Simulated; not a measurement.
Ge: field-gradient calculation (part 2 of 2)

Continued. System: Ge (P4₃2₁2, 12 atoms in the cell). Method: DFT, r2SCAN, plane-wave PAW, default files, scalar-relativistic, no spin polarisation; cutoff 500 eV, 8×8×7 k-mesh, Fermi–Dirac smearing of 0.02 eV. It belongs to a series of runs on one base structure; here: functional r2SCAN at the relaxed positions.

Geometry of the input (Å; fractional positions):
```
5.9300  0.0000  0.0000
0.0000  5.9300  0.0000
0.0000  0.0000  6.9800
Ge 0.0899  0.0899  0.0000
Ge 0.4101  0.5899  0.7500
Ge 0.9101  0.9101  0.5000
Ge 0.5899  0.4101  0.2500
Ge 0.1723  0.3691  0.2595
Ge 0.1309  0.6723  0.0095
Ge 0.8277  0.6309  0.7595
Ge 0.8691  0.3277  0.5095
Ge 0.6723  0.1309  -0.0095
Ge 0.6309  0.8277  0.2405
Ge 0.3277  0.8691  0.4905
Ge 0.3691  0.1723  0.7405
```

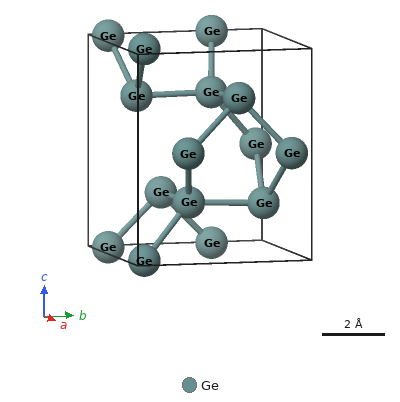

*The structure as given in the input (ball-and-stick view of the cell of the calculation, seen slightly off an axis).*

Log, continued:
```
  k-point 0: bands = ["-15.8177", "-15.7900", "-15.7900", "-15.7733", "-15.7727", "-15.7727", "-15.7651", "-15.7506", "-15.7494", "-15.7494", "-15.7474", "-15.7419", "-15.7409", "-15.7113", "-15.7001", "-15.6980", "-15.6980", "-15.6744", "-15.6697", "-15.6697", "-15.6654", "-15.6654", "-15.6599", "-15.6596", "-15.6353", "-15.6335", "-15.6319", "-15.6319", "-15.6267", "-15.6079", "-15.6079", "-15.5970", "-15.5955", "-15.5833", "-15.5833", "-15.5691", "-15.5688", "-15.5688", "-15.5675", "-15.5644", "-15.5617", "-15.5357", "-15.5357", "-15.5336", "-15.5152", "-15.5152", "-15.5048", "-15.5048", "-15.4980", "-15.4909", "-15.4884", "-15.4727", "-15.4660", "-15.4660", "-15.4616", "-15.4613", "-15.4542", "-15.4239", "-15.4239", "-15.4090", "-3.8950", "-1.2957", "-1.2957", "-0.4054", "0.1577", "0.1577", "0.2901", "2.6073", "3.1404", "3.1404", "3.2745", "3.6727", "5.0926", "5.3795", "5.3795", "5.6053", "5.9319", "6.1892", "6.1892", "7.3048", "8.0180", "8.0767", "8.0767", "8.8494", "10.8319", "11.1286", "11.1286", "12.0085", "12.6599", "13.0052", "13.1644", "13.6846", "13.6846", "13.6994", "14.2925", "14.2925", "15.5866", "15.7257", "16.0074", "16.0074", "16.2601"]
  k-point 1: bands = ["-15.8177", "-15.7984", "-15.7818", "-15.7727", "-15.7723", "-15.7720", "-15.7653", "-15.7529", "-15.7506", "-15.7499", "-15.7488", "-15.7467", "-15.7307", "-15.7091", "-15.6990", "-15.6980", "-15.6962", "-15.6754", "-15.6741", "-15.6711", "-15.6628", "-15.6623", "-15.6613", "-15.6602", "-15.6391", "-15.6385", "-15.6305", "-15.6303", "-15.6233", "-15.6131", "-15.6035", "-15.6017", "-15.5946", "-15.5840", "-15.5785", "-15.5737", "-15.5710", "-15.5688", "-15.5651", "-15.5648", "-15.5569", "-15.5384", "-15.5335", "-15.5324", "-15.5202", "-15.5090", "-15.5063", "-15.5022", "-15.4993", "-15.4922", "-15.4902", "-15.4743", "-15.4671", "-15.4661", "-15.4637", "-15.4544", "-15.4542", "-15.4274", "-15.4206", "-15.4095", "-3.8365", "-1.9087", "-0.7109", "-0.3922", "-0.0498", "0.3138", "0.4889", "2.3366", "2.8191", "3.3613", "3.4202", "3.6267", "4.8163", "4.9409", "5.8160", "5.9311", "6.2122", "6.2218", "6.4987", "7.1633", "7.7956", "7.9992", "8.2029", "8.5223", "11.1163", "11.2339", "11.4108", "12.1771", "12.3422", "12.5093", "12.6222", "12.8894", "13.4985", "13.6458", "15.1289", "15.1650", "15.1755", "15.6563", "15.9030", "16.3898", "16.4243"]
  k-point 2: bands = ["-15.8173", "-15.8060", "-15.7751", "-15.7714", "-15.7708", "-15.7701", "-15.7661", "-15.7565", "-15.7553", "-15.7517", "-15.7504", "-15.7465", "-15.7181", "-15.7042", "-15.6964", "-15.6956", "-15.6937", "-15.6808", "-15.6792", "-15.6739", "-15.6657", "-15.6598", "-15.6593", "-15.6582", "-15.6444", "-15.6423", "-15.6343", "-15.6267", "-15.6182", "-15.6152", "-15.6113", "-15.6000", "-15.5947", "-15.5863", "-15.5774", "-15.5748", "-15.5718", "-15.5679", "-15.5657", "-15.5627", "-15.5500", "-15.5403", "-15.5333", "-15.5314", "-15.5191", "-15.5067", "-15.5052", "-15.5027", "-15.4972", "-15.4958", "-15.4944", "-15.4796", "-15.4671", "-15.4665", "-15.4607", "-15.4543", "-15.4475", "-15.4314", "-15.4177", "-15.4110", "-3.6618", "-2.4820", "-0.3569", "-0.2223", "-0.1729", "0.3618", "0.9120", "1.8765", "2.6053", "3.3238", "3.5303", "3.5426", "4.5141", "4.7434", "5.9753", "6.2786", "6.7123", "6.8648", "6.8899", "6.9329", "7.5312", "8.0238", "8.0399", "8.2394", "10.9902", "11.2075", "11.6374", "11.6941", "11.8292", "11.9660", "12.3331", "12.8545", "13.5892", "14.3404", "14.8124", "15.2170", "15.3312", "15.7020", "15.8608", "15.8740", "15.9093"]
  k-point 59: bands = ["-15.7975", "-15.7975", "-15.7950", "-15.7950", "-15.7652", "-15.7652", "-15.7619", "-15.7619", "-15.7295", "-15.7295", "-15.7286", "-15.7286", "-15.7086", "-15.7086", "-15.7083", "-15.7083", "-15.6795", "-15.6795", "-15.6760", "-15.6760", "-15.6621", "-15.6621", "-15.6602", "-15.6602", "-15.6447", "-15.6447", "-15.6400", "-15.6400", "-15.6094", "-15.6094", "-15.6075", "-15.6075", "-15.5808", "-15.5808", "-15.5781", "-15.5781", "-15.5588", "-15.5588", "-15.5505", "-15.5505", "-15.5389", "-15.5389", "-15.5389", "-15.5389", "-15.5209", "-15.5209", "-15.5197", "-15.5197", "-15.4928", "-15.4928", "-15.4907", "-15.4907", "-15.4731", "-15.4731", "-15.4688", "-15.4688", "-15.4402", "-15.4402", "-15.4389", "-15.4389", "-1.6699", "-1.6699", "-1.6042", "-1.6042", "-0.6074", "-0.6074", "-0.4539", "-0.4539", "4.1402", "4.1402", "4.6668", "4.6668", "6.1567", "6.1567", "6.6350", "6.6350", "7.6409", "7.6409", "7.7222", "7.7222", "8.0096", "8.0096", "8.1552", "8.1552", "10.5882", "10.5882", "10.6265", "10.6265", "11.2527", "11.2527", "11.4579", "11.4579", "13.3643", "13.3643", "13.4082", "13.4082", "14.7326", "14.7326", "14.8263", "14.8263", "15.9052"]
--- Löwdin populations: 12 sites ---
  site symbol       q [e]
     0     Ge     13.9607
     1     Ge     13.9607
     2     Ge     13.9607
     3     Ge     13.9607
     4     Ge     13.9871
     5     Ge     13.9871
     6     Ge     13.9871
     7     Ge     13.9871
     8     Ge     13.9871
     9     Ge     13.9871
    10     Ge     13.9871
    11     Ge     13.9871
  spilling = 0.001551 (of n_electrons = 168.000000)
```

File populations.tsv:
```
# site	symbol	l	j	q
# orbitals = lowdin
# n_electrons = 168.000000
# spilling = 0.001551
0	Ge	0_4S	-	1.367041
0	Ge	1_4P	-	2.596806
0	Ge	2_3D	-	9.996825
1	Ge	0_4S	-	1.367041
1	Ge	1_4P	-	2.596806
1	Ge	2_3D	-	9.996825
2	Ge	0_4S	-	1.367041
2	Ge	1_4P	-	2.596806
2	Ge	2_3D	-	9.996825
3	Ge	0_4S	-	1.367041
3	Ge	1_4P	-	2.596806
3	Ge	2_3D	-	9.996825
4	Ge	0_4S	-	1.388860
4	Ge	1_4P	-	2.601426
4	Ge	2_3D	-	9.996808
5	Ge	0_4S	-	1.388860
5	Ge	1_4P	-	2.601426
5	Ge	2_3D	-	9.996808
6	Ge	0_4S	-	1.388860
6	Ge	1_4P	-	2.601426
6	Ge	2_3D	-	9.996808
7	Ge	0_4S	-	1.388860
7	Ge	1_4P	-	2.601426
7	Ge	2_3D	-	9.996808
8	Ge	0_4S	-	1.388860
8	Ge	1_4P	-	2.601426
8	Ge	2_3D	-	9.996808
9	Ge	0_4S	-	1.388860
9	Ge	1_4P	-	2.601426
9	Ge	2_3D	-	9.996808
10	Ge	0_4S	-	1.388860
10	Ge	1_4P	-	2.601426
10	Ge	2_3D	-	9.996808
11	Ge	0_4S	-	1.388860
11	Ge	1_4P	-	2.601426
11	Ge	2_3D	-	9.996808
```

File v_z.tsv:
```
# z_ang	v_es[eV]	v_tot[eV]
# format = dft-planar-average/11
# xc	r2scan
# density_cutoff_ev	2000
# datasets	Ge=:simpson_from_first_knot:soft:shift=0
# lattice	5.930000000	0.000000000	0.000000000
# lattice	0.000000000	5.930000000	0.000000000
# lattice	0.000000000	0.000000000	6.980000000
# sites	12
# site	32	0.533090287	0.533090287	0.000000000
# site	32	2.431909713	3.498090287	5.235000000
# site	32	5.396909713	5.396909713	3.490000000
# site	32	3.498090287	2.431909713	1.745000000
# site	32	1.021996997	2.188873084	1.811344898
# site	32	0.776126916	3.986996997	0.066344898
# site	32	4.908003003	3.741126916	5.301344898
# site	32	5.153873084	1.943003003	3.556344898
# site	32	3.986996997	0.776126916	-0.066344898
# site	32	3.741126916	4.908003003	1.678655102
# site	32	1.943003003	5.153873084	3.423655102
# site	32	2.188873084	1.021996997	5.168655102
0.000000	2.951494e0	-7.656626e0
0.129259	3.146266e0	-7.426219e0
0.258519	3.694530e0	-6.838062e0
0.387778	4.497346e0	-5.954246e0
0.517037	5.431158e0	-4.943519e0
0.646296	6.375331e0	-3.975176e0
0.775556	7.115604e0	-3.213740e0
0.904815	7.294183e0	-3.031178e0
1.034074	6.792417e0	-3.546254e0
1.163333	5.910952e0	-4.449871e0
1.292593	4.955231e0	-5.449079e0
1.421852	4.071873e0	-6.428183e0
1.551111	3.381221e0	-7.170572e0
1.680370	3.000753e0	-7.595813e0
1.809630	3.000753e0	-7.595813e0
1.938889	3.381221e0	-7.170572e0
2.068148	4.071873e0	-6.428183e0
2.197407	4.955231e0	-5.449079e0
2.326667	5.910952e0	-4.449871e0
2.455926	6.792417e0	-3.546254e0
2.585185	7.294183e0	-3.031178e0
2.714444	7.115604e0	-3.213740e0
2.843704	6.375331e0	-3.975176e0
2.972963	5.431158e0	-4.943519e0
3.102222	4.497346e0	-5.954246e0
3.231481	3.694530e0	-6.838062e0
3.360741	3.146266e0	-7.426219e0
3.490000	2.951494e0	-7.656626e0
3.619259	3.146266e0	-7.426219e0
3.748519	3.694530e0	-6.838062e0
3.877778	4.497346e0	-5.954246e0
4.007037	5.431158e0	-4.943519e0
4.136296	6.375331e0	-3.975176e0
4.265556	7.115604e0	-3.213740e0
4.394815	7.294183e0	-3.031178e0
4.524074	6.792417e0	-3.546254e0
4.653333	5.910952e0	-4.449871e0
4.782593	4.955231e0	-5.449079e0
4.911852	4.071873e0	-6.428183e0
5.041111	3.381221e0	-7.170572e0
5.170370	3.000753e0	-7.595813e0
5.299630	3.000753e0	-7.595813e0
5.428889	3.381221e0	-7.170572e0
5.558148	4.071873e0	-6.428183e0
5.687407	4.955231e0	-5.449079e0
5.816667	5.910952e0	-4.449871e0
5.945926	6.792417e0	-3.546254e0
6.075185	7.294183e0	-3.031178e0
6.204444	7.115604e0	-3.213740e0
6.333704	6.375331e0	-3.975176e0
6.462963	5.431158e0	-4.943519e0
6.592222	4.497346e0	-5.954246e0
6.721481	3.694530e0	-6.838062e0
6.850741	3.146266e0	-7.426219e0
```

Key numbers:

```tsv
quantity	value
outcome	converged
space group (tolerance 0.01 Å)	P4₃2₁2 (96)
electrons treated	168
free energy	−51632.6431 eV
Fermi energy	9.509 eV
gap on the k-point mesh	0.84 eV
pressure	0.34 GPa
field gradient V_zz (10²¹ V/m²)	Ge 4.47, Ge 4.47, Ge 4.47, Ge 4.47, Ge 6.22, Ge 6.22, Ge 6.22, Ge 6.22 (the first 8 of 12 sites)
largest force (length of the vector)	0.242 eV/Å
hardware	4 threads of Intel Xeon (Granite Rapids), 64 GiB of memory available, shared host
wall time	53 s (CPU time 3.4 min)
peak memory	2.1 GiB
```
